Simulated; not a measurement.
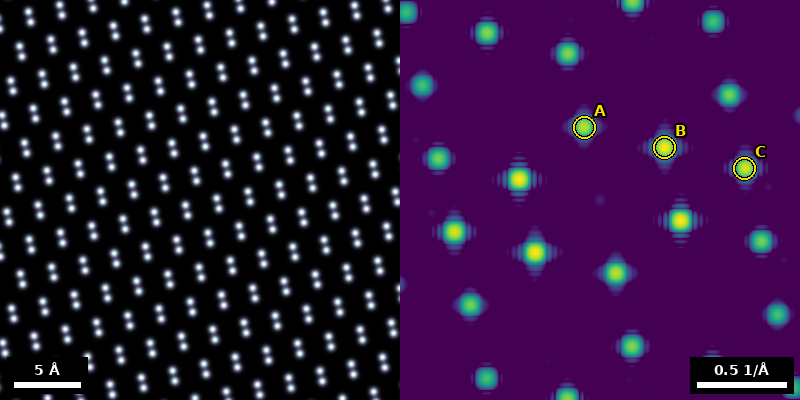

Dark-field STEM-like image of a crystal. The image is simulated as a sum over atoms of Z^1.6, blurred by a 0.50 Å probe (no channelling).

The right panel is the modulus of the image's Fourier transform on a logarithmic scale.

### Which lattice spacings do the marked spots stand for, and what angle do A and B enclose?

A: 2.4 Å, B: 2.1 Å, C: 1.2 Å; A and B enclose about 63°.

The crystal is W (P6_3/mmc, No. 194) along [101]; the spots are (0 -1 0), (-1 0 1) and (-2 1 2). Model: the geometry relaxed with the program, DFT, PBEsol, plane waves (420 eV) with PAW, scalar-relativistic; the starting structure was generated, so it need not be a known form of this composition.

The PBEsol relaxation behind this (2 atoms in its input) took 7.9 s (wall time) on 2 threads of Arm Neoverse V1. The host was shared with other jobs. The program was a development build.
